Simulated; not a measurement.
System: SnS₂, space group R3m (No. 160), 3 atoms in the primitive cell, relaxed with r2SCAN+rVV10; a = 3.579 Å, c = 18.243 Å (hexagonal axes). Starting point: PBE, built-in PAW set, no spin polarisation, no spin-orbit coupling, 4×4×4 k mesh, 420 eV cutoff, fixed occupations. Many-body step: G0W0 with empty bands 109, screening cutoff 80 eV and frequency treatment contour deformation.

In PBE the smallest gap over these k points is 0.64 eV, with direct gaps of 0.85 eV at Γ, 1.78 eV at Z and 1.79 eV at (0.00, 0.25, −0.25).

Q: What does G0W0 give?

A: Over the k points that were corrected, the smallest gap goes from 0.64 eV in PBE ((0.00, 0.25, −0.25) to Γ) to 1.21 eV in G0W0 (Z to Γ), a change of +0.57 eV (+87 %). Counted from the valence top, the lowest empty level moves by +0.57 eV at Γ, +0.58 eV at Z and +0.60 eV at (0.00, 0.25, −0.25); over the 12 points that were corrected the shifts run from +0.46 to +0.63 eV: a spread of 0.17 eV on a mean of 0.58 eV, so one scissor shift describes this level only roughly. The quasiparticle weight (renormalisation factor) lies between 0.66 and 0.75 for the top filled and first empty levels.

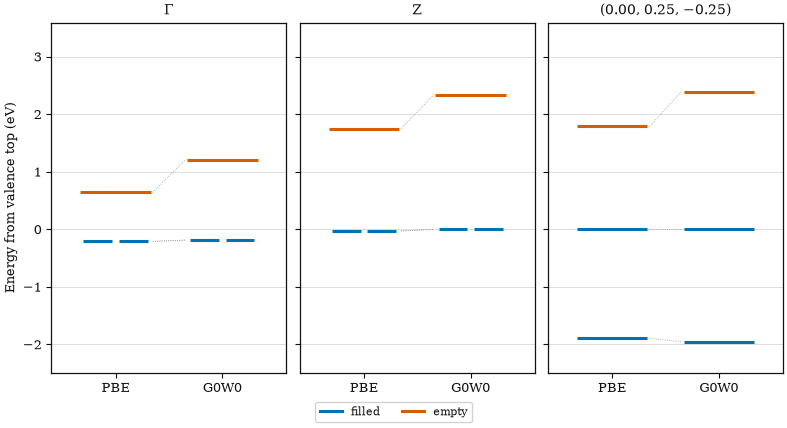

Levels at Γ, Z and (0.00, 0.25, −0.25) in PBE and in G0W0, each set counted from its own valence top. Only the states that were corrected are drawn, so degenerate partners can be missing. In reduced coordinates of the cell that was run, Z is (0.5, 0.5, 0.5).

| k point | PBE direct gap (eV) | G0W0 direct gap (eV) |
| --- | --- | --- |
| Γ | 0.85 | 1.39 |
| Z | 1.78 | 2.33 |
| (0.00, 0.25, −0.25) | 1.79 | 2.39 |

The k mesh is coarse (spacing up to 0.51 Å⁻¹), so the values aren't converged. The GW screening of so narrow a gap isn't settled on this k mesh. Spin-orbit coupling is left out, which matters for Sn. The usual form of SnS2 is the layered CdI2 type. Bands, cutoffs and mesh are finite, so these values aren't at the basis limit.

Run time: the run behind this (3 atoms in its input) needed 44 s of wall time on 2 threads of Intel Xeon Platinum 8488C (Sapphire Rapids). Launch command: `dft run input.yaml --threads 2 --pin off --max-ram 3686MiB --backend cpu --events-out ev --progress --plain --runs-dir out`. The host was shared with other jobs. The program was a development build.
